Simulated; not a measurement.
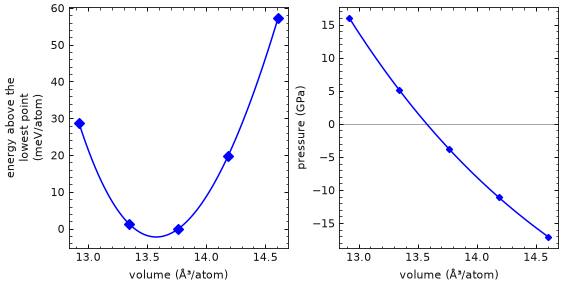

Calculation (development build): equation of state of a cubic crystal from periodic Kohn-Sham density functional theory without spin, third-order Birch-Murnaghan fit to the free energies; pressure corrected for the finite basis. Level: HSE06.

| setting | value |
| --- | --- |
| structure type | fcc |
| atoms in cell | 1 |
| space group number | 225 |
| lattice centring | face-centred primitive |
| k mesh | 6×6×6 |
| occupation method | Fermi–Dirac |
| occupation width | 0.1 eV |
| wave cutoff | 420 eV |
| datasets | soft-1 PAW |
| density tolerance | 1e-10 eV |
| bands | 13 |
| density cutoff ratio | 4 |
| search for lower states | default |
| exchange singularity | regularized |

Caption: Energy above the lowest point and pressure against volume for Rh, space group Fm-3m (No. 225) (one of a set of cubic test structures, which need not be the stable phase).

A third-order Birch–Murnaghan fit gives V0 = 13.58 Å³/atom, B0 = 284 GPa and B′ = 5.3. The energy above the lowest point is 28.7 meV/atom at volume 12.92 Å³/atom and 57.2 meV/atom at 14.61 Å³/atom; the lowest computed point is at volume 13.76 Å³/atom (0.0 meV/atom), and no other minimum shows. The pressure falls from 15.9 GPa at volume 12.92 Å³/atom to −17.1 GPa at 14.61 Å³/atom, and changes sign near 13.59 Å³/atom.

Keep in mind: coarse k-mesh, values are not converged in k.
